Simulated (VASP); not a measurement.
Band-structure calculation, with input and output: GaN

System: GaN (F-43m, 2 atoms in the cell).
Method: DFT, PBEsol, plane waves, PAW (VASP 6.6.1).

The structure was built on a prototype by a generator. The geometry comes from this level: r2SCAN.

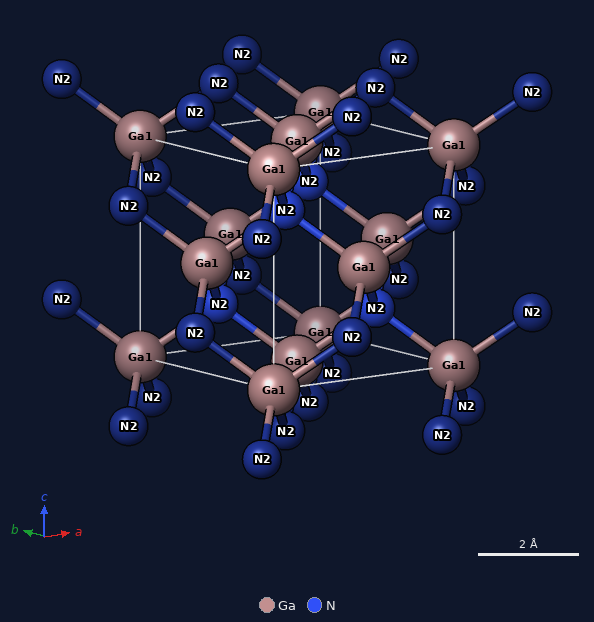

Figure 1. The structure as given in the input (ball-and-stick view of the cell 4 times as large as that of the calculation, set on its symmetry axes, seen at an oblique angle; neighbours outside the cell are drawn fainter; atoms are numbered from 1 in the order of the input). Near neighbours in the crystal (not all of them lie inside the picture): Ga has 4 N at 1.95 Å; N has 4 Ga at 1.95 Å.

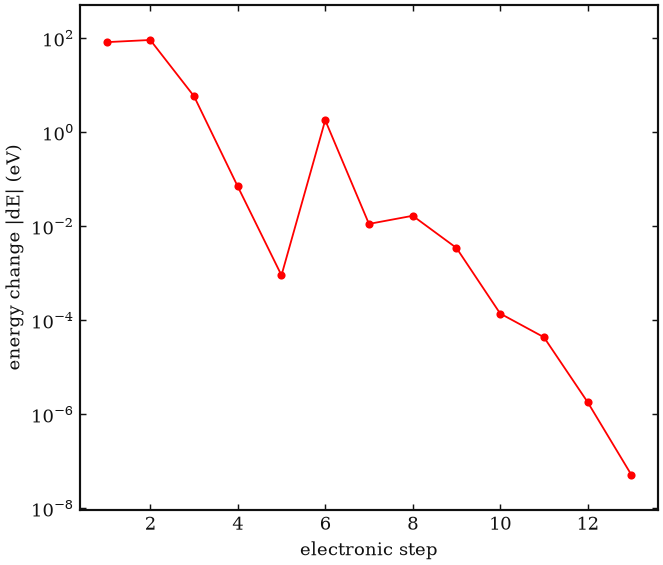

Figure 2. Convergence of the self-consistent field: energy change |dE| against the electronic step. It takes 13 electronic steps. The density is held fixed in the first few steps, and dE rises again when its update begins.

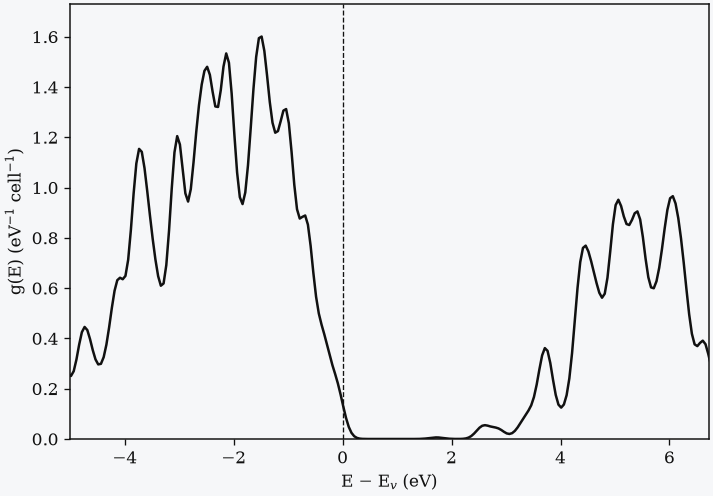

Figure 3. Density of states (the curve is built from the levels of the k mesh with Gaussians 0.3 eV wide, which also blur the band edges), with energies from the valence-band top. There is a gap of 1.72 eV on the k-point mesh. Small ripples come from the finite k-point mesh.

These pictures come from the run below.

INCAR
```
ENCUT = 520.000000
SIGMA = 0.010000
EDIFF = 1.00e-07
GGA = PS
PREC = Accurate
IBRION = -1
ISIF = 2
ISMEAR = 0
NBANDS = 16
NELM = 120
NSW = 0
LASPH = .TRUE.
LCHARG = .FALSE.
LWAVE = .FALSE.
LREAL = .FALSE.
```

KPOINTS
```
KPOINTS created by Atomic Simulation Environment
0
Gamma
10 10 10
0 0 0
```

KPOINTS_OPT
```
special points
6
Reciprocal
0.0000000000 0.0000000000 0.0000000000 1
0.5000000000 0.0000000000 0.5000000000 1
0.5000000000 0.2500000000 0.7500000000 1
0.3750000000 0.3750000000 0.7500000000 1
0.5000000000 0.5000000000 0.5000000000 1
0.6250000000 0.2500000000 0.6250000000 1
```

POSCAR
```
Ga N
 1.0000000000000000
     0.0000000000000000    2.2489525470600347    2.2489525470600347
     2.2489525470600347    0.0000000000000000    2.2489525470600347
     2.2489525470600347    2.2489525470600347    0.0000000000000000
 Ga  N
   1   1
Cartesian
  0.0000000000000000 -0.0000000000000000 -0.0000000000000000
  1.1244762735300171  1.1244762735300171  1.1244762735300171
```

OSZICAR
```
N       E                     dE             d eps       ncg     rms          rms(c)
DAV:   1     0.815752403969E+02    0.81575E+02   -0.91859E+03  1632   0.202E+03
DAV:   2    -0.909444277101E+01   -0.90670E+02   -0.84961E+02  1712   0.327E+02
DAV:   3    -0.148691117794E+02   -0.57747E+01   -0.57498E+01  1704   0.707E+01
DAV:   4    -0.149385268374E+02   -0.69415E-01   -0.69404E-01  1960   0.817E+00
DAV:   5    -0.149394229799E+02   -0.89614E-03   -0.89614E-03  1760   0.849E-01    0.722E+00
DAV:   6    -0.131534682655E+02    0.17860E+01   -0.42448E+00  2288   0.394E+01    0.265E+00
DAV:   7    -0.131423680554E+02    0.11100E-01   -0.27131E-01  1592   0.573E+00    0.171E+00
DAV:   8    -0.131258335571E+02    0.16534E-01   -0.52800E-02  1960   0.258E+00    0.709E-01
DAV:   9    -0.131224096099E+02    0.34239E-02   -0.11598E-02  2240   0.227E+00    0.177E-01
DAV:  10    -0.131225473086E+02   -0.13770E-03   -0.11793E-03  1760   0.455E-01    0.929E-02
DAV:  11    -0.131225041278E+02    0.43181E-04   -0.13512E-04  2336   0.182E-01    0.469E-03
DAV:  12    -0.131225059237E+02   -0.17959E-05   -0.13078E-05  1672   0.379E-02    0.327E-03
DAV:  13    -0.131225058727E+02    0.51001E-07   -0.34508E-07  1928   0.103E-02
   1 F= -.13122506E+02 E0= -.13122506E+02  d E =-.230100-118
       N       E                     dE             ncg
DAV:   1     0.158097646014E+04   -0.35837E+04      200
DAV:   2     0.947864812601E+03   -0.63311E+03      224
DAV:   3     0.904638396678E+03   -0.43226E+02      224
DAV:   4     0.904108355592E+03   -0.53004E+00      264
DAV:   5     0.904102918757E+03   -0.54368E-02      224
DAV:   6     0.904102751571E+03   -0.16719E-03      280
DAV:   7     0.904102747764E+03   -0.38073E-05      240
DAV:   8     0.904102747618E+03   -0.14582E-06      224
DAV:   9     0.904102747611E+03   -0.77096E-08      192
```

Parts of OUTCAR
```
k-points           NKPTS =     47   k-points in BZ     NKDIM =     47   number of bands    NBANDS=     16

   NELECT =      18.0000    total number of electrons

   dimension x,y,z NGX =    24 NGY =   24 NGZ =   24
   dimension x,y,z NGXF=    48 NGYF=   48 NGZF=   48

  energy-cutoff  :      520.00
  volume of cell :       22.75
      direct lattice vectors                 reciprocal lattice vectors
     0.000000000  2.248952547  2.248952547    -0.222325723  0.222325723  0.222325723
     2.248952547  0.000000000  2.248952547     0.222325723 -0.222325723  0.222325723
     2.248952547  2.248952547  0.000000000     0.222325723  0.222325723 -0.222325723

 k-points in reciprocal lattice and weights: KPOINTS created by Atomic Simulation Env
   0.00000000  0.00000000  0.00000000       0.001
   0.10000000  0.00000000  0.00000000       0.008
   0.20000000  0.00000000  0.00000000       0.008
   0.30000000  0.00000000  0.00000000       0.008
   0.40000000  0.00000000  0.00000000       0.008
   0.50000000  0.00000000  0.00000000       0.004
   0.10000000  0.10000000  0.00000000       0.006
   0.20000000  0.10000000  0.00000000       0.024
   0.30000000  0.10000000  0.00000000       0.024
   0.40000000  0.10000000  0.00000000       0.024
   0.50000000  0.10000000  0.00000000       0.024
  -0.40000000  0.10000000  0.00000000       0.024
  -0.30000000  0.10000000  0.00000000       0.024
  -0.20000000  0.10000000  0.00000000       0.024
  -0.10000000  0.10000000  0.00000000       0.012
   0.20000000  0.20000000  0.00000000       0.006
   0.30000000  0.20000000  0.00000000       0.024
   0.40000000  0.20000000  0.00000000       0.024
   0.50000000  0.20000000  0.00000000       0.024
  -0.40000000  0.20000000  0.00000000       0.024
  -0.30000000  0.20000000  0.00000000       0.024
  -0.20000000  0.20000000  0.00000000       0.012
   0.30000000  0.30000000  0.00000000       0.006
   0.40000000  0.30000000  0.00000000       0.024
   0.50000000  0.30000000  0.00000000       0.024
  -0.40000000  0.30000000  0.00000000       0.024
  -0.30000000  0.30000000  0.00000000       0.012
   0.40000000  0.40000000  0.00000000       0.006
   0.50000000  0.40000000  0.00000000       0.024
  -0.40000000  0.40000000  0.00000000       0.012
   0.50000000  0.50000000  0.00000000       0.003
   0.30000000  0.20000000  0.10000000       0.024
   0.40000000  0.20000000  0.10000000       0.048
   0.50000000  0.20000000  0.10000000       0.048
  -0.40000000  0.20000000  0.10000000       0.024
   0.40000000  0.30000000  0.10000000       0.024
   0.50000000  0.30000000  0.10000000       0.048
  -0.40000000  0.30000000  0.10000000       0.048
  -0.30000000  0.30000000  0.10000000       0.048
  -0.20000000  0.30000000  0.10000000       0.024
   0.50000000  0.40000000  0.10000000       0.024
  -0.40000000  0.40000000  0.10000000       0.048
  -0.30000000  0.40000000  0.10000000       0.024
  -0.40000000  0.50000000  0.10000000       0.012
  -0.40000000  0.40000000  0.20000000       0.024
  -0.30000000  0.40000000  0.20000000       0.024
  -0.30000000  0.50000000  0.20000000       0.012

 E-fermi :   5.3775

 k-point     1 :       0.0000    0.0000    0.0000
  band No.  band energies     occupation
      1     -10.7687      2.00000
      2      -8.1929      2.00000
      3      -8.1929      2.00000
      4      -8.1929      2.00000
      5      -7.8616      2.00000
      6      -7.8616      2.00000
      7       5.2156      2.00000
      8       5.2156      2.00000
      9       5.2156      2.00000
     10       6.9373      0.00000
     11      15.4563      0.00000
     12      15.4563      0.00000
     13      15.4563      0.00000
     14      22.6808      0.00000
     15      23.9534      0.00000
     16      23.9534      0.00000

 k-point     2 :       0.1000    0.0000    0.0000
  band No.  band energies     occupation
      1     -10.6545      2.00000
      2      -8.1788      2.00000
      3      -8.1788      2.00000
      4      -8.1559      2.00000
      5      -7.8630      2.00000
      6      -7.8630      2.00000
      7       4.1083      2.00000
      8       5.1067      2.00000
      9       5.1067      2.00000
     10       7.7942      0.00000
     11      14.9531      0.00000
     12      15.6230      0.00000
     13      15.6230      0.00000
     14      22.6257      0.00000
     15      22.6749      0.00000
     16      22.6749      0.00000

 k-point     3 :       0.2000    0.0000    0.0000
  band No.  band energies     occupation
      1     -10.3646      2.00000
      2      -8.1462      2.00000
      3      -8.1462      2.00000
      4      -7.9981      2.00000
      5      -7.8619      2.00000
      6      -7.8619      2.00000
      7       2.2801      2.00000
      8       4.8392      2.00000
      9       4.8392      2.00000
     10       8.8666      0.00000
     11      14.1727      0.00000
     12      15.8904      0.00000
     13      15.8904      0.00000
     14      21.5071      0.00000
     15      21.9087      0.00000
     16      21.9087      0.00000

 k-point     4 :       0.3000    0.0000    0.0000
  band No.  band energies     occupation
      1     -10.0519      2.00000
      2      -8.1173      2.00000
      3      -8.1173      2.00000
      4      -7.8480      2.00000
      5      -7.8480      2.00000
      6      -7.6048      2.00000
      7       0.3821      2.00000
      8       4.5374      2.00000
      9       4.5374      2.00000
     10       9.5361      0.00000
     11      13.8093      0.00000
     12      15.8616      0.00000
     13      15.8616      0.00000
     14      20.8045      0.00000
     15      22.4019      0.00000
     16      22.4019      0.00000

 k-point     5 :       0.4000    0.0000    0.0000
  band No.  band energies     occupation
      1      -9.8618      2.00000
      2      -8.1048      2.00000
      3      -8.1048      2.00000
      4      -7.8248      2.00000
      5      -7.8248      2.00000
      6      -6.9855      2.00000
      7      -1.2266      2.00000
      8       4.3117      2.00000
      9       4.3117      2.00000
     10       9.7786      0.00000
     11      13.8245      0.00000
     12      15.6282      0.00000
     13      15.6282      0.00000
     14      20.6507      0.00000
     15      23.8133      0.00000
     16      23.8133      0.00000

 [... the levels of 41 k-points are left out ...]

 k-point    47 :      -0.3000    0.5000    0.2000
  band No.  band energies     occupation
      1      -9.6216      2.00000
      2      -8.0500      2.00000
      3      -8.0017      2.00000
      4      -7.8654      2.00000
      5      -7.8343      2.00000
      6      -5.9098      2.00000
      7      -0.6109      2.00000
      8       1.5512      2.00000
      9       1.5677      2.00000
     10      10.9514      0.00000
     11      13.4275      0.00000
     12      15.9020      0.00000
     13      16.2792      0.00000
     14      20.2435      0.00000
     15      24.9952      0.00000
     16      28.5629      0.00000

  Total       -0.0275056     -0.0275056     -0.0275056      0.0000000     -0.0000000      0.0000000
  in kB       -1.9371363     -1.9371363     -1.9371363      0.0000000     -0.0000000      0.0000000
  external PRESSURE =      -1.9371363 kB  Pullay stress =       0.0000000 kB

 POSITION                                       TOTAL-FORCE (eV/Angst)
 -----------------------------------------------------------------------------------
      0.00000      0.00000      0.00000         0.000000      0.000000      0.000000
      1.12448      1.12448      1.12448        -0.000000     -0.000000     -0.000000
 -----------------------------------------------------------------------------------
    total drift:                                0.000001      0.000001      0.000001

  FREE ENERGIE OF THE ION-ELECTRON SYSTEM (eV)
  ---------------------------------------------------
  free  energy   TOTEN  =       -13.1225058727 eV

  energy  without entropy=      -13.1225058727  energy(sigma->0) =      -13.12250587
```

Key numbers

- outcome: converged
- space group (tolerance 0.01 Å): F-43m (216)
- electrons treated: 18
- free energy: −13.1225 eV
- Fermi energy: 5.378 eV
- band gap: 1.72 eV
- pressure: −0.19 GPa
- largest force (length of the vector): under 0.001 eV/Å
